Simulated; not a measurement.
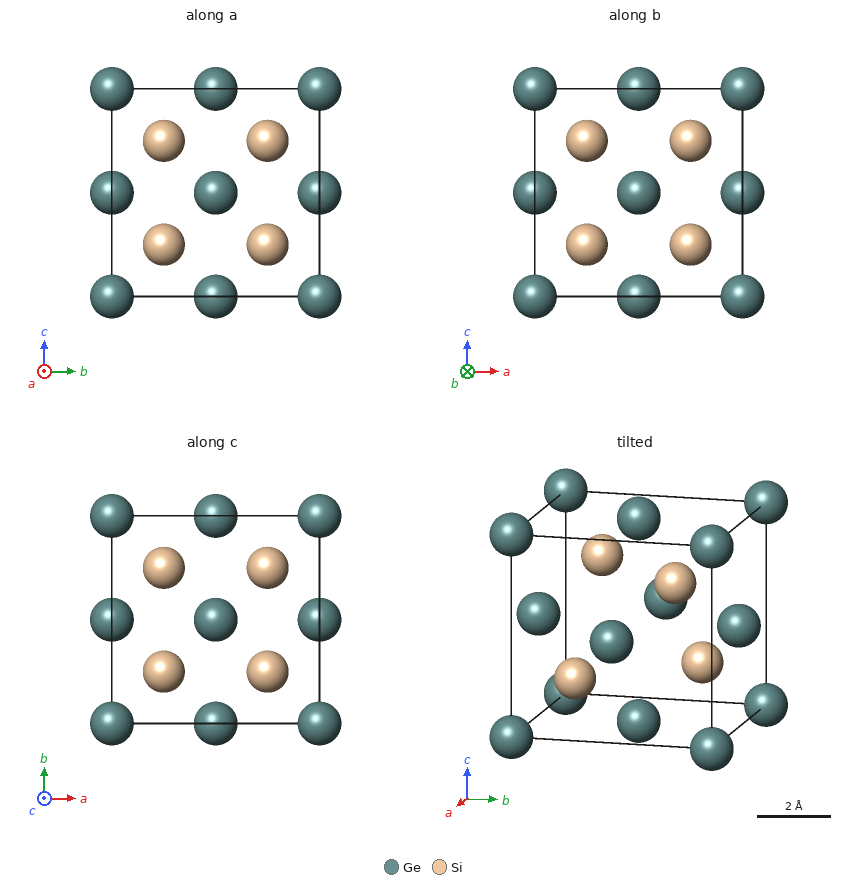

The crystal in a spheres-only representation, seen along the a axis, along the b axis, along the c axis and slightly off an axis. Atoms at the boundary of the conventional unit cell (the box) are drawn once for each face, edge or corner they touch.

Lattice parameters: a = 5.7199 Å, b = 5.7199 Å, c = 5.7199 Å, α = 90.000°, β = 90.000°, γ = 90.000°.

**Set out the cell and atoms as a CIF with its space group and independent sites.**

```cif
data_structure
_symmetry_space_group_name_H-M 'F -4 3 m'
_symmetry_Int_Tables_number 216
_cell_length_a 5.7199
_cell_length_b 5.7199
_cell_length_c 5.7199
_cell_angle_alpha 90.000
_cell_angle_beta 90.000
_cell_angle_gamma 90.000
_cell_volume 187.14
loop_
_atom_site_label
_atom_site_type_symbol
_atom_site_symmetry_multiplicity
_atom_site_Wyckoff_symbol
_atom_site_fract_x
_atom_site_fract_y
_atom_site_fract_z
_atom_site_occupancy
Ge1 Ge 4 a 0.0000 0.0000 0.0000 1
Si1 Si 4 d 0.2500 0.2500 0.7500 1
```

The model was built from a structure type filled with these elements by a generator (whether the compound takes this form wasn't checked). The cell was then strained or its atoms displaced on purpose. It was the input of a calculation with the program.

At this level of theory the cell isn't at rest (stretched, at -4 GPa), so its distances can differ from those at equilibrium, the more so the softer the solid.

The PBE single point behind this (2 atoms in its input) needed 0.64 s on 4 threads (processor not recorded). The program was a development build.
